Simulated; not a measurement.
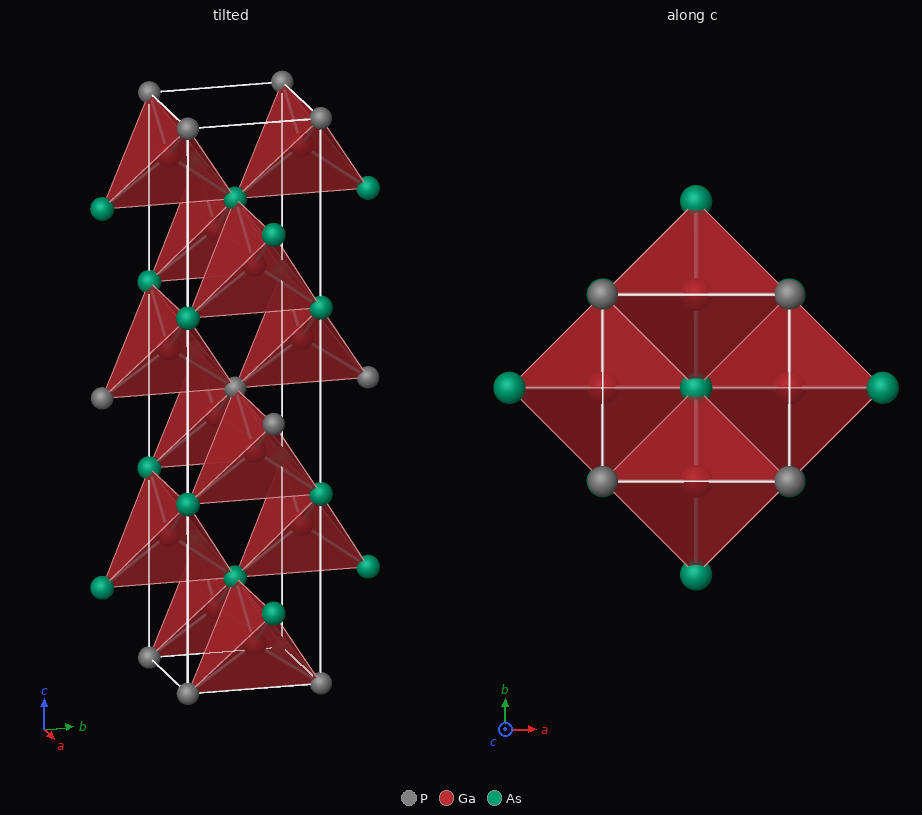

A polyhedral picture of a crystal structure, seen slightly off an axis and along the c axis. The wireframe shows the conventional unit cell. Some atoms of the next cells are drawn as well.

Ga3As2P, space group I-4m2 (No. 119), a = 3.96 Å, b = 3.96 Å, c = 16.78 Å, α = 90.00°, β = 90.00°, γ = 90.00°.

Electronic-structure method: difference of finished runs, DFT, HSE06, plane waves, PAW. Parameters: a cutoff energy of 420 eV.

Question: Is the electronic structure metallic or gapped?

Answer: A semiconductor at this level, with a gap of 1.77 eV.

Its origin is a structure type filled with these elements by a generator (whether the compound takes this form wasn't checked). Earlier steps of the study, as a rule a relaxation of our own, may have changed the cell and positions, so they can lie some per cent off the listed ones. It went into a calculation with the program.
